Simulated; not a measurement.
BCl3

Input

```
crystal:
  lattice:
    - [2.7944581887, -4.6373327057, -0.0698327279]
    - [2.7944581887, 4.6373327057, -0.0698327279]
    - [-1.9573594618, 0.0, 5.6886135293]
  atoms:
    - { symbol: B, position: [0.825181432, 0.174818568, 0.0] }
    - { symbol: B, position: [0.174818568, 0.825181432, 0.0] }
    - { symbol: Cl, position: [0.7980845484, 0.7980845484, 0.7818566437] }
    - { symbol: Cl, position: [0.2019154516, 0.2019154516, 0.2181433563] }
    - { symbol: Cl, position: [0.5582292341, 0.924639774, 0.2132925156] }
    - { symbol: Cl, position: [0.075360226, 0.4417707659, 0.7867074844] }
    - { symbol: Cl, position: [0.4417707659, 0.075360226, 0.7867074844] }
    - { symbol: Cl, position: [0.924639774, 0.5582292341, 0.2132925156] }
kpoints:
  mp_grid: { grid: [6, 6, 6] }
  band_path:
    path:
      - [0.0, 0.0, 0.0]
      - [-0.5, 0.5, 0.0]
      - [-0.5, 0.5, 0.5]
      - [0.0, 0.0, 0.5]
      - [-0.5, 0.0, 0.5]
      - [-0.5, 0.0, 0.0]
    npoints: 1
hamiltonian:
  xc: r2scan
  dispersion: rvv10
scf:
  occupations: { method: fermi_dirac, width: 0.03 }
  n_extra_bands: 6
output:
  forces: true
  stress: true
  eigenvalues: true
  write_density: true
  write_potential: true
  elf: true
  volumetric_format: npy
```

Run with:

```sh
dft run input.yaml --threads 4 --pin off --max-ram 4608MiB --backend cpu --events-out ev --progress --plain --runs-dir out
```

Below, planes, directions and counts refer to the conventional cell (a = 5.59 Å, b = 9.27 Å, c = 6.02 Å, α = 90.00°, β = 110.42°, γ = 90.00°).

Space group C2/m; a cell that goes back to a database of computed crystals (as listed there, or changed since), not necessarily the ambient phase; started from the AlCl3-12 prototype, which need not be the ambient phase.

Theory: DFT, r2SCAN+rVV10, plane waves, PAW.

Question: Predict the valence pseudo-density and electron localisation function between the atoms.

Answer: B–Cl (2.00 Å): ρ at the midpoint is about 0.9 e/Å³; the ELF peaks at about 0.90 between the atoms, as expected for a shared but strongly polarised pair.
B–Cl (2.14 Å): ρ is about 0.68 e/Å³ halfway, with its minimum of 0.53 e/Å³ about 0.8 Å from B; the ELF peaks at about 0.90 between the atoms.

Question: Metal or insulator at this level of theory?

Answer: It is gapped, with a Kohn–Sham gap of 3.3 eV at the computed k-points (the band edges may lie off the mesh, which would make the gap smaller).

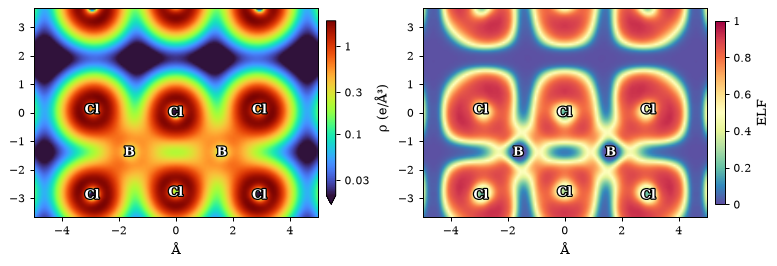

Computed valence pseudo-density and electron localisation function on the (101̄) plane of the conventional cell, in this order. 

The density is the valence pseudo-density of a PAW calculation; it isn't the true density close to the nuclei.

Run time: the r2SCAN+rVV10 single point behind this (8 atoms in its input) took 17 s of wall time on 4 threads of Arm Neoverse V1, with a peak memory of 1.1 GiB. The host was shared, and the program was a development build.
